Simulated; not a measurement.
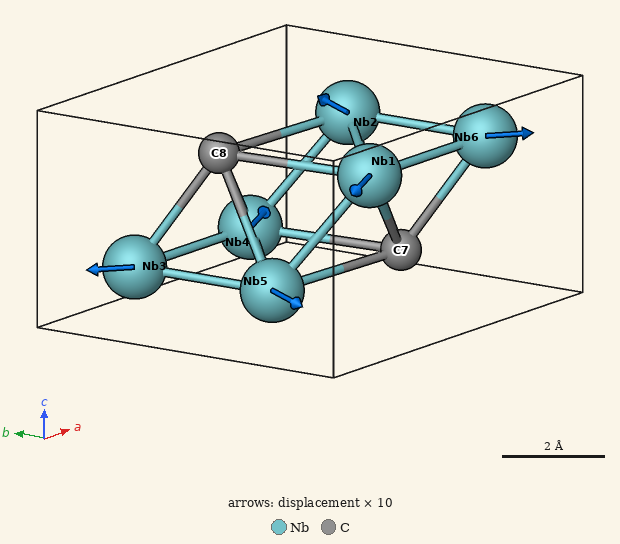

This is a relaxation of crystalline Nb$_{3}$C (a generated structure, set up in P6_3/mmc) (coarse preliminary run). The starting structure is drawn; blue arrows show the displacements (the part carried along by the change of the cell is left out), magnified 10 times.

A ball-and-stick model of the cell of the calculation, seen from a free direction.

Method: DFT PBE, scalar-relativistic, plane waves, PAW.

Input
```yaml
crystal:
  lattice:
    - [6.30086518, 0.0, 0.0]
    - [-3.15043259, 5.45670931, 0.0]
    - [0.0, 0.0, 4.75855819]
  atoms:
    - { symbol: Nb, position: [0.35710081, 0.17855041, 0.75] }
    - { symbol: Nb, position: [0.82144959, 0.64289919, 0.75] }
    - { symbol: Nb, position: [0.17855041, 0.82144959, 0.25] }
    - { symbol: Nb, position: [0.64289919, 0.82144959, 0.25] }
    - { symbol: Nb, position: [0.17855041, 0.35710081, 0.25] }
    - { symbol: Nb, position: [0.82144959, 0.17855041, 0.75] }
    - { symbol: C, position: [0.66666667, 0.33333333, 0.25] }
    - { symbol: C, position: [0.33333333, 0.66666667, 0.75] }
basis:
  ecutwfc: 420
kpoints:
  mp_grid: { grid: [3, 3, 4] }
hamiltonian:
  xc: pbe
scf:
  occupations: { method: gaussian, width: 0.1 }
  lower_state_search: "off"
output:
  forces: true
  stress: true
  eigenvalues: true
relax:
  adjacent_minimum: "off"
  f_tol: 0.04
  max_steps: 70
  cell: { stress_tol: 0.4 }
```

Run as
```bash
dft run input.yaml --threads 1 --pin off --max-ram 2560MiB --backend cpu --events-out ev --progress --plain --runs-dir out
```

Q: What happened in the run?

A: After 6 accepted moves (7 points after the start) the energy has fallen by 834 meV per atom. The largest force component goes from 0.43 to 0.0042 eV/Å. The pressure goes from −29.96 to −0.06 GPa. The SCF was repeated once at an unchanged geometry on a basis and grid sized afresh for the cell, which shifted the energy by 1.0 meV per atom at most. The largest moves relative to the cell, 0.099 Å, are those of Nb1, Nb2, Nb3, Nb4, Nb5 and Nb6. Nb1 goes along [−2 −1 0]. C stays in place. Cell: a = b 6.301 → 5.322 Å (−15.5 %), c 4.759 → 4.808 Å (+1.0 %). Volume −27.9 %. Near-neighbour distances that change, for instance: Nb1–Nb2 3.375 → 2.680 Å, Nb1–C8 3.153 → 2.661 Å, Nb1–Nb2 (another image) 2.926 → 2.642 Å, Nb1–Nb3 3.075 → 2.859 Å. New near contacts form: Nb1–Nb2 (3.38 → 2.68 Å), Nb1–Nb6 (3.38 → 2.68 Å), Nb2–Nb6 (3.38 → 2.68 Å), Nb3–Nb4 (3.38 → 2.68 Å). Bond angles that change, for instance: Nb1–C7–Nb1 109.3° → 115.2°, Nb1–C7–Nb2 60.2° → 55.3°, Nb1–C7–Nb2 146.3° → 148.9°. The space group stays P6_3/mmc (No. 194).

A run of the PBE cell relaxation behind this (8 atoms in its input) took 42 s (wall time) on one thread of Arm Neoverse V1, with a peak memory of 0.42 GiB. The host was shared, and the program was a development build.
